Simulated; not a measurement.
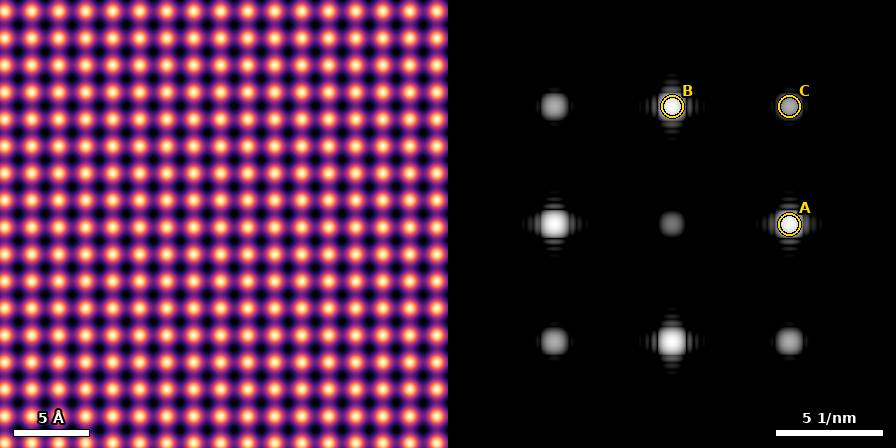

Z-contrast image of a crystal. Simulation: incoherent imaging, intensity Z^1.7 per atom, probe width 1.27 Å, thin sample.

The right panel is the modulus of the image's Fourier transform on a logarithmic scale.

Question: Which lattice spacings do the marked spots stand for, and what angle do A and B enclose?

Answer: A: 1.8 Å, B: 1.8 Å, C: 1.3 Å; A and B enclose about 90°.

The crystal is Fe (Fm-3m, No. 225) along [001]; the spots are (020), (-2 0 0) and (-2 2 0). Atomic positions: the geometry given to an electronic-structure calculation, possibly off equilibrium; the starting structure was generated, so it need not be a known form of this composition.

Time and hardware: the PBE single point behind this took 6.8 s of wall time on 2 threads (processor not recorded). The program was a development build.
